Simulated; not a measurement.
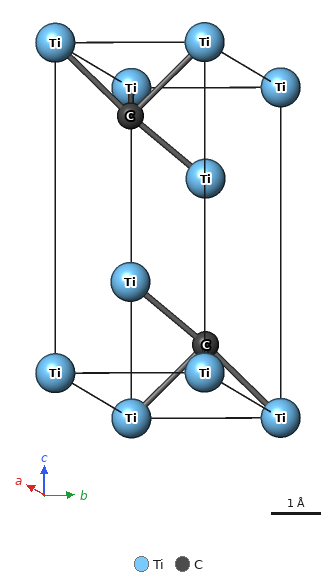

Phonons of solid Ti3C2 (a generated structure), at the zone centre. A ball-and-stick model of the cell of the calculation, seen from a free direction.

Computed with DFT PBE, scalar-relativistic, plane waves, PAW. Settings: plane-wave cutoff 420 eV; k-point mesh 12 × 12 × 6; occupations fermi dirac; smearing width 0.15 eV; no spin polarisation.

The frequencies depend somewhat on the k-mesh and the smearing.

### Which optical modes does it have, at what frequencies, and is it stable there?

The calculation's cell holds 5 atoms, so there are 12 optical modes, in 8 levels. The optical modes span 2E_g + 2A₁g + 2E_u + 2A₂u. No level is unstable.

```
level  symmetry  frequency (cm⁻¹)         activity
    1       E_g               166     Raman-active
    2       A₁g               268     Raman-active
    3       E_u               271  infrared-active
    4       A₂u               370  infrared-active
    5       A₂u               502  infrared-active
    6       E_g               610     Raman-active
    7       E_u               612  infrared-active
    8       A₁g               616     Raman-active
```

In this calculation the crystal has no gap, so free carriers would screen its infrared response.

The modes drawn as arrows (one member of each degenerate set), 6 of the levels:

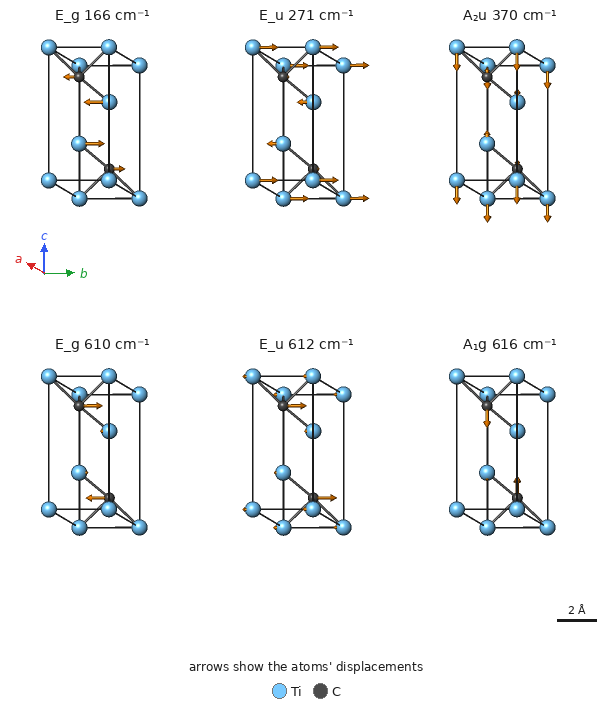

Time and hardware: the PBE phonon run behind this needed 41 min on one thread of Intel Xeon Platinum 8259CL (Skylake/Cascade Lake), with a peak memory of 1.9 GiB. Launch command: `dft run input.yaml --threads 1 --pin off --max-ram 2560MiB --backend cpu --events-out ev --progress --plain --runs-dir out`. The host was shared with other jobs. The program was a development build.
